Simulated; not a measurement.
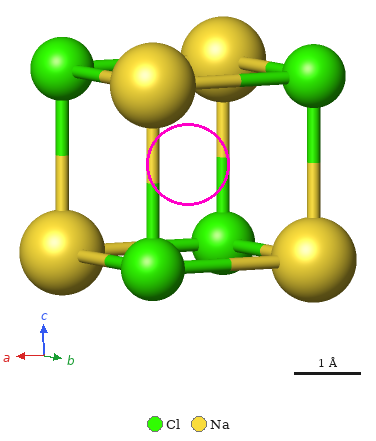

Perfect NaCl. The picture is a ball-and-stick view of the atoms within 3.8 Å of one point, seen from a free direction.

Method: DFT, PBEsol, PAW, plane waves. Settings: plane-wave cutoff 420 eV; k-point mesh 1 × 1 × 1; mesh shifted by (0.25, 0.25, 0.25); collinear spin. Fermi-Dirac smearing of 0.01 eV. The axes drawn are those of the host's conventional cell.

An extra sodium atom is put between the host's atoms (an interstitial) at the ringed place, in charge state 0. The supercell has 64 sites, and the atoms are relaxed at the host's cell.

**How do the neighbours respond?**

The Na atom starts at a place that has, in the undisturbed host, about 4 Na at 2.42 to 2.43 Å, 4 Cl at 2.42 to 2.43 Å around it and ends with 4 Cl at 2.52 Å, 4 Na at 2.86 Å. Of the host's atoms, a sodium atom moves furthest from its site, by 0.43 Å. The cell's net moment is 0.95 μB.

The relaxed defect, seen from the same direction:

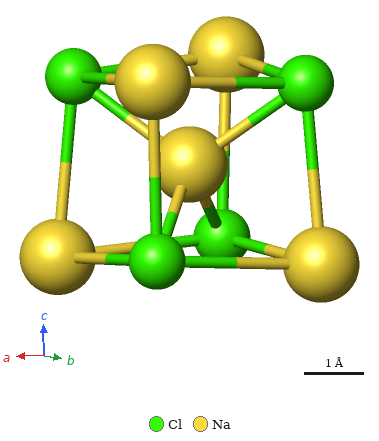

The run behind this (65 atoms in its input, 3 SCF iterations) needed 4.5 s of wall time on one NVIDIA GB200 GPU, with 8 threads of Arm Neoverse V2. The machine was shared, and the program was a development build.
